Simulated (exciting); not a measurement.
**Energy of PtSe along an even scaling of the cell**

System: PtSe (2 atoms in the cell).
Method: Kohn-Sham DFT of a periodic cell, PBEsol, all-electron LAPW+lo, shipped species files, no spin polarisation (exciting sodium).

The 7 runs differ only in the geometry, by an even scaling of the cell at fixed fractional positions. The structure was built on a prototype by a generator; it need not be a known phase.

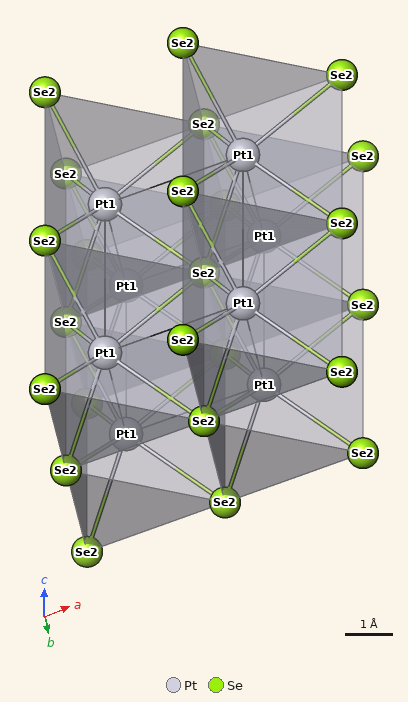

Figure 1. The structure of run 4 (polyhedral view of the cell of the calculation, seen at an oblique angle; polyhedra are completed across the faces of the cell; atoms are numbered from 1 in the order of the input). An atom can appear more than once, as a periodic image.

### Input of run 4
```
<input>
  <title>PtSe</title>
  <structure speciespath="./" tshift="false">
    <crystal scale="1">
      <basevect>6.995521072578 0.000000000000 0.000000000000</basevect>
      <basevect>-3.497760526840 6.058298966672 0.000000000000</basevect>
      <basevect>0.000000000000 0.000000000000 6.827281968237</basevect>
    </crystal>
    <species speciesfile="Pt.xml" rmt="2.3">
      <atom coord="0.000000000000 0.000000000000 0.000000000000"/>
    </species>
    <species speciesfile="Se.xml" rmt="2">
      <atom coord="0.666666666667 0.333333333333 0.500000000000"/>
    </species>
  </structure>
  <groundstate do="fromscratch" ngridk="8 8 7" rgkmax="9" gmaxvr="14" lmaxapw="10" lmaxmat="10" lmaxvr="8" xctype="GGA_PBE_SOL" stype="Fermi Dirac" swidth="0.00183747" nempty="14" ValenceRelativity="iora*" epsengy="1e-05" epspot="1e-05" maxscl="60" tforce="true" outputlevel="normal"/>
</input>
```

Command:
```bash
OMP_NUM_THREADS=1 exciting_smp
```

Lattice vectors (Å) and fractional positions of run 4:
```
   3.701870    0.000000    0.000000
  -1.850935    3.205914    0.000000
   0.000000    0.000000    3.612842
Pt  0.000000  0.000000  0.000000
Se  0.666667  0.333333  0.500000
```

Run 6 has the same physical settings and fractional positions; its lattice vectors (Å) are:
```
   3.750585    0.000000    0.000000
  -1.875292    3.248102    0.000000
   0.000000    0.000000    3.660385
```

### Results, with one run withheld

| run | volume per atom (Å³) | free energy per atom, from the lowest run given (meV) |
| --- | --- | --- |
| 1 | 20.152 | 0.00 |
| 2 | 20.581 | 37.22 |
| 3 | 21.010 | 74.71 |
| 4 | 21.438 | 120.97 |
| 5 | 21.867 | 172.95 |
| 6 | 22.296 | ? |
| 7 | 22.725 | 265.93 |

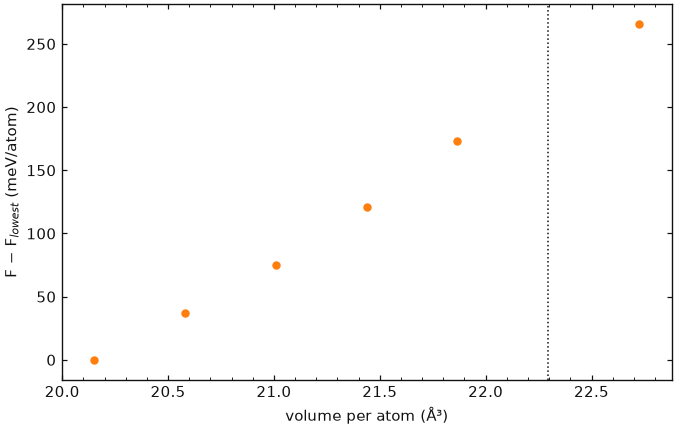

Figure 2. Free energy per atom of the runs given; the dotted line marks run 6.

What should run 6 give?

A cubic polynomial in V^(−2/3) (the Birch–Murnaghan form), fitted to the 6 runs given, misses them by at most 2.54 meV per atom. With x = V^(−2/3) − 0.13027 Å⁻², it reads F = 103.87 − 26711 x + 7.5347e+05 x² + 6.6299e+07 x³ (meV per atom). At run 6 it gives 219.54 meV per atom, and the run itself gives 218.60. The fit has no minimum inside this range.

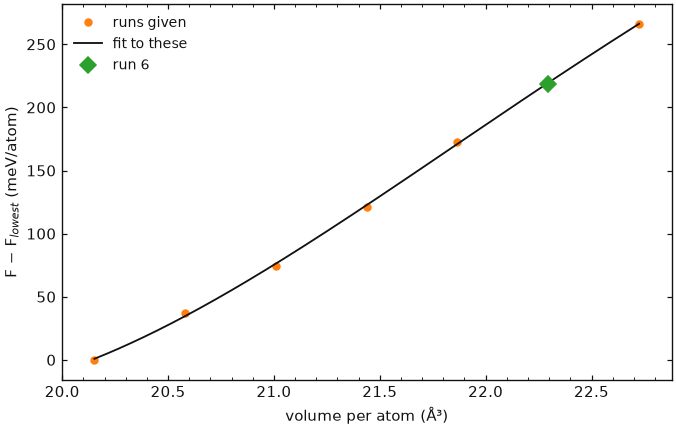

Figure 3. The fit and the withheld run.

### Some lines of the output (run 6)
```
[...]
 DOS at Fermi energy (states/Ha/cell)       :        33.93409631
 Absolute change in total energy   (target) :  0.198059E-04  ( 0.100000E-04)
 Total energy                               :    -20870.12630631
 DOS at Fermi energy (states/Ha/cell)       :        33.93410823
 Absolute change in total energy   (target) :  0.124356E-04  ( 0.100000E-04)
 Total energy                               :    -20870.12630029
 DOS at Fermi energy (states/Ha/cell)       :        33.93410622
 Absolute change in total energy   (target) :  0.601339E-05  ( 0.100000E-04)
 Total energy                               :    -20870.12629390
 Fermi energy                               :         0.25123396
 DOS at Fermi energy (states/Ha/cell)       :        33.93405862
 Absolute change in total energy   (target) :  0.639102E-05  ( 0.100000E-04)
 Total energy                               :    -20870.12629407
 DOS at Fermi energy (states/Ha/cell)       :        33.93405997
```

Notes: Spin–orbit coupling is left out, which matters for Pt.

Wall times with 2 atoms in the input: PBEsol equation of state (6 runs), 5.5 to 9 min each; PBEsol single point, 9.4 min. They ran on one thread of Arm Neoverse V1. Each time covers all that its run computed. The hosts were shared with other jobs, which can slow a run.
